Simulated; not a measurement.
# Thickness series of a CoSi2/ZnS/NiSi2 junction, part 2 of 5

Wanted: T(E), the conductance and its decay constant for CoSi2/ZnS/NiSi2. The lower electrode is CoSi2 fluorite(111), the upper one NiSi2 fluorite(111); the barrier is ZnS wurtzite(0001) (whole bilayers). In the first transport cell, after relaxation, the nearest pair of electrode and barrier is Si–S at 2.31 Å, along the normal, at the lower face and Si–Zn at 2.47 Å, along the normal, at the upper one. All share a net of side 3.82 Å, which strains the lower electrode by +0.8 %, the upper one by -0.5 % and the barrier by -0.8 %, against typed lattice constants near PBE's. The first steps treat the bulk electrodes alone.

PBE DFT, plane waves, PAW files (the session's first sound run).

So far: Starting point; The strained electrode, electrode CoSi2 fluorite(111).

## Step 3: The strained electrode, electrode NiSi2 fluorite(111)

System of this step: Si2Ni (NiSi2). It takes space group R-3m (No. 166, trigonal). The conventional cell has a = 3.820 Å, b = 3.820 Å, c = 9.439 Å, α = 90.00°, β = 90.00°, γ = 120.00°. Si has 4 Ni at 2.34 to 2.36 Å nearest. Nearest to Ni lie 8 Si at 2.34 to 2.36 Å. Farther neighbours are not listed.

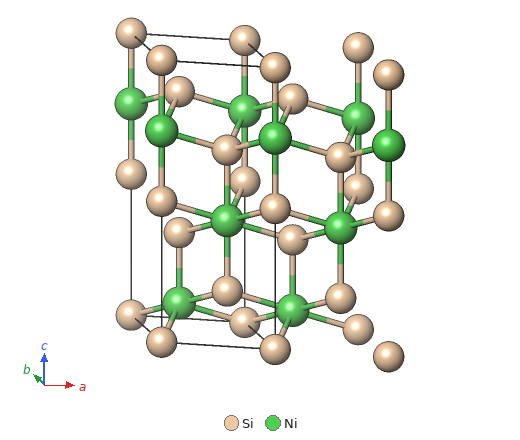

The cell of this step (silicon light orange, nickel green). Bonds to atoms that aren't drawn are left out. 2×1×1 cells are drawn. Some periodic images of atoms are drawn too.

The electrode is held to the junction's net and relaxed along the normal; its spacing is used for the ideal lead layers.

Contents of input.yaml:

```yaml
crystal:
  lattice:
    - [3.82, 0.0, 0.0]
    - [-1.91, 3.3082170425, 0.0]
    - [0.0, 0.0, 9.4386254325]
  atoms:
    - { symbol: Si, position: [0.0, 0.0, 0.0] }
    - { symbol: Ni, position: [0.3333333333, 0.6666666667, 0.0833333333] }
    - { symbol: Si, position: [0.6666666667, 0.3333333333, 0.1666666667] }
    - { symbol: Si, position: [0.3333333333, 0.6666666667, 0.3333333333] }
    - { symbol: Ni, position: [0.6666666667, 0.3333333333, 0.4166666667] }
    - { symbol: Si, position: [0.0, 0.0, 0.5] }
    - { symbol: Si, position: [0.6666666667, 0.3333333333, 0.6666666667] }
    - { symbol: Ni, position: [0.0, 0.0, 0.75] }
    - { symbol: Si, position: [0.3333333333, 0.6666666667, 0.8333333333] }
kpoints:
  mp_grid: { grid: [12, 12, 3] }
scf:
  occupations: { method: fermi_dirac, width: 0.1 }
  max_iter: 150
hamiltonian:
  xc: pbe
relax:
  f_tol: 0.01
  max_steps: 40
  cell: { fix: [a, b, angles] }
```

On the command line:

```console
dft run input.yaml --threads 8 --pin off --max-ram 24576MiB --backend cpu --events-out ev --progress --plain --runs-dir out
```

Numbers of over 12 decimals in the logs are rounded to 6 here.

What it wrote:

```text
[...]
Crystal: 9 atoms, lattice volume = 119.280 Å³
Basis set: ecut = 420 eV, 2287 PW (Γ), exchange–correlation on 54×54×128 points (8 copies of the dense FFT grid, shifted against one another)
Bands: 48, of which v1, the nominal top of the filled ones, is band 39 counted from 1 (38 counted from 0)
Symmetry: 36 space group operations
[...]
k-points: 50 of 432
[...]
SCF iter   1: F=—  HF=-21337.245546 eV  |F-HF|=—  |Δ(HF+E_count)|=         —  Δρ=1.05e-2  dr2=9.38e-2  ethr=1.77e-3  ⟨swp⟩=7.7  Hψ=10282  notcnv=0
[...]
SCF iter   8: F=-21337.234914 eV  HF=-21337.234914 eV  |F-HF|=3.67e-10  |Δ(HF+E_count)|=   1.48e-7  Δρ=2.51e-6  dr2=1.19e-8  ethr=1.28e-10  ⟨swp⟩=4.1  Hψ=8506  notcnv=0
SCF 1 converged in 8 iterations: F = -21337.234914 eV  dr2 = 1.19e-8
[...]
relax step   1: F+E_penalty+E_count = -21337.23491371 eV  Δ(F+E_penalty+E_count) = +0.000e0 eV  max|allowed force component| = 1.022e-1 eV/Å  Δτ_max = 0.0000 Å  P = +2.224 GPa  Ω = 119.280 Å³  fix = [a, b, alpha, beta, gamma]  reactions: a +2.489, b +2.489 GPa  (8 SCF iters, dr2 threshold 1.00e-7 eV, accepted)
Crystal: 9 atoms, lattice volume = 119.848 Å³
Basis set: ecut = 420 eV, 2323 PW (Γ), exchange–correlation on 54×54×128 points (8 copies of the dense FFT grid, shifted against one another)
[...]
SCF iter   6: F=-21337.242531 eV  HF=-21337.242531 eV  |F-HF|=1.38e-8  |Δ(HF+E_count)|=   1.90e-7  Δρ=7.74e-6  dr2=7.30e-8  ethr=7.97e-10  ⟨swp⟩=2.9  Hψ=9177  notcnv=0
SCF 2 converged in 6 iterations: F = -21337.242531 eV  dr2 = 7.30e-8
relax step   2: F+E_penalty+E_count = -21337.24253111 eV  Δ(F+E_penalty+E_count) = -7.617e-3 eV  max|allowed force component| = 6.340e-2 eV/Å  Δτ_max = 0.0071 Å  P = +1.513 GPa  Ω = 119.848 Å³  energy of the carried Pulay correction = -1.604e-4 eV  fix = [a, b, alpha, beta, gamma]  reactions: a +1.925, b +1.925 GPa  (6 SCF iters, dr2 threshold 9.00e-7 eV, accepted)
Crystal: 9 atoms, lattice volume = 120.368 Å³
[...]
SCF iter   6: F=-21337.245207 eV  HF=-21337.245207 eV  |F-HF|=1.38e-8  |Δ(HF+E_count)|=   1.98e-7  Δρ=8.00e-6  dr2=8.11e-8  ethr=8.63e-10  ⟨swp⟩=2.8  Hψ=9056  notcnv=0
SCF 3 converged in 6 iterations: F = -21337.245207 eV  dr2 = 8.11e-8
relax step   3: F+E_penalty+E_count = -21337.24520712 eV  Δ(F+E_penalty+E_count) = -2.676e-3 eV  max|allowed force component| = 6.899e-3 eV/Å  Δτ_max = 0.0087 Å  P = +0.884 GPa  Ω = 120.368 Å³  energy of the carried Pulay correction = -3.061e-4 eV  fix = [a, b, alpha, beta, gamma]  reactions: a +1.365, b +1.365 GPa  (6 SCF iters, dr2 threshold 9.00e-7 eV, accepted)
[...]
relax step   4: F+E_penalty+E_count = -21337.24522637 eV  Δ(F+E_penalty+E_count) = -1.925e-5 eV  max|allowed force component| = 1.263e-3 eV/Å  Δτ_max = 0.0005 Å  P = +0.899 GPa  Ω = 120.356 Å³  energy of the carried Pulay correction = -3.027e-4 eV  fix = [a, b, alpha, beta, gamma]  reactions: a +1.358, b +1.358 GPa  (6 SCF iters, dr2 threshold 1.59e-8 eV, accepted)
[...]
SCF iter   6: F=-21337.245527 eV  HF=-21337.245527 eV  |F-HF|=1.09e-11  |Δ(HF+E_count)|=    0.00e0  Δρ=8.43e-8  dr2=6.96e-12  ethr=1.00e-12  ⟨swp⟩=3.1  Hψ=8797  notcnv=0
SCF 5 converged in 6 iterations: F = -21337.245527 eV  dr2 = 6.96e-12
relax step   5: F+E_penalty+E_count = -21337.24552743 eV  Δ(F+E_penalty+E_count) = -3.011e-4 eV  max|allowed force component| = 1.318e-3 eV/Å  Δτ_max = 0.0000 Å  P = +0.900 GPa  Ω = 120.356 Å³  fix = [a, b, alpha, beta, gamma]  reactions: a +1.359, b +1.359 GPa  stress off target by 1.76e-2 GPa on what of the cell is left free  SCF on the basis re-selected at this cell (its energy is not comparable with the rows above)  (6 SCF iters)
basis re-selected at this cell: Δ(F+E_penalty+E_count) = -3.011e-4 eV, ΔP = +0.001 GPa vs the last step (what re-selecting the basis moved, of the pressure what is left beyond the Pulay correction that the steps carried, after the strain that the cell walked since its last selection, with what the two solves' SCF thresholds leave and, on support functions, any second-order correction that the steps lacked; it is no m [...]
SCF converged after 6 iterations
Free energy (F): -21337.245527 eV
[...]
Internal energy: -21337.158418 eV  (E = F + TS)
E sigma→0 (E₀):  -21337.201973 eV
Entropy (-TS):   -0.087109 eV (-9.679 meV/atom)
Fermi energy:    12.977919 eV
[...]
--- Forces (eV/Å), atoms counted from 1 ---
  atom   1  Si     0.00000000    -0.00000000    -0.00131820
  atom   2  Ni     0.00000000    -0.00000000     0.00000000
  atom   3  Si    -0.00000000     0.00000000     0.00131820
  atom   4  Si     0.00000000    -0.00000000    -0.00131820
  atom   5  Ni     0.00000000     0.00000000     0.00000000
  atom   6  Si     0.00000000     0.00000000     0.00131820
  atom   7  Si    -0.00000000    -0.00000000    -0.00131820
  atom   8  Ni    -0.00000000     0.00000000     0.00000000
  atom   9  Si     0.00000000     0.00000000     0.00131820
  max |Σ_I F_I| component: 2.47e-17 eV/Å
--- Stress (GPa, compression-positive) ---
        1.358938      -0.000000      -0.000000
       -0.000000       1.358938      -0.000000
       -0.000000      -0.000000      -0.017583
  P = ⅓ Tr σ = 0.9001 GPa (9.001 kbar)
--- Relaxed structure (4 steps of the walk, 4 accepted, 1 SCFs on fresh bases) ---
[...]
cell:  # Å, volume = 120.3556 Å³
    - [3.820000, 0, 0]
    - [-1.910000, 3.308217, 0]
    - [0, 0, 9.523770]
  atoms:
    - { symbol: Si, position: [-5.482609758240333e-19, 0, -0.00173086] }
    - { symbol: Ni, position: [0.333333, 0.666667, 0.083333] }
    - { symbol: Si, position: [0.666667, 0.333333, 0.168398] }
    - { symbol: Si, position: [0.333333, 0.666667, 0.331602] }
    - { symbol: Ni, position: [0.666667, 0.333333, 0.416667] }
    - { symbol: Si, position: [5.482609758240331e-19, 0, 0.501731] }
    - { symbol: Si, position: [0.666667, 0.333333, 0.664936] }
    - { symbol: Ni, position: [0, 0, 0.750000] }
    - { symbol: Si, position: [0.333333, 0.666667, 0.835064] }
```

Elapsed: 12 s, on 8 threads of Arm Neoverse V1, shared host; peak memory 0.74 GiB.

This run has no spin polarisation, although Ni can carry a moment.

The steps of the relaxation:

```
step  energy less that of the first step (eV)  largest force component (eV/Å)  pressure (GPa)  volume (Å³)
   1                                   0.0000                          0.1022            2.22       119.28
   2                                  -0.0076                          0.0634            1.51       119.85
   3                                  -0.0103                          0.0069            0.88       120.37
   4                                  -0.0103                          0.0013            0.90       120.36
  5*                                  -0.0106                          0.0013            0.90       120.36
```

Relaxation steps marked * repeat the geometry before them on a plane-wave basis chosen anew for their cell, so energy and pressure can jump there.

The run keeps the 36 symmetry operations that it works with, so distortions that break them were not tested.

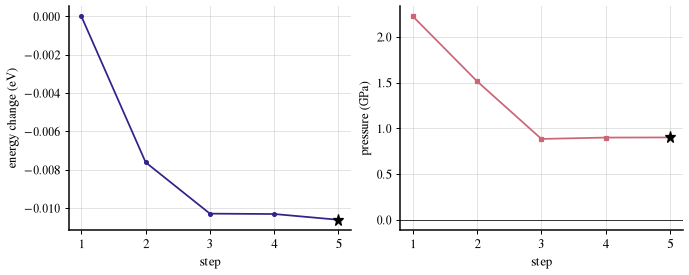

Energy and pressure along the relaxation. Stars mark steps on a basis chosen anew.

```
conventional cell, symmetrised  before  after  change
                         a (Å)   3.820  3.820  +0.0 %
                         b (Å)   3.820  3.820  +0.0 %
                         c (Å)   9.439  9.524  +0.9 %
              volume (Å³/atom)   13.25  13.37  +0.9 %
```

The atoms that moved most (Å, as changes of fractional coordinates times the final cell):

```
atom     dx     dy      dz  length
 Si9  0.000  0.000   0.016   0.016
 Si6  0.000  0.000   0.016   0.016
 Si3  0.000  0.000   0.016   0.016
 Si1  0.000  0.000  -0.016   0.016
 Si4  0.000  0.000  -0.016   0.016
 Si7  0.000  0.000  -0.016   0.016
```

Numbers from this step:

```yaml
free_energy: -21337.2455 eV
fermi_energy: 12.98 eV
pressure: 0.9001 GPa
```

The relaxation ends with a largest force component of 0.0013 eV/Å.

(Continued in part 3 of 5.)

[Logs are printed without paths, hosts, clocks, repeated set-up lines and the standing remarks that a program may print on its own settings, such as how far it seeks lower states.]

[Hosts, paths, dates, database ids (printed as entryN), source tags and the programs' standing remarks are cut or masked in the printed files.]
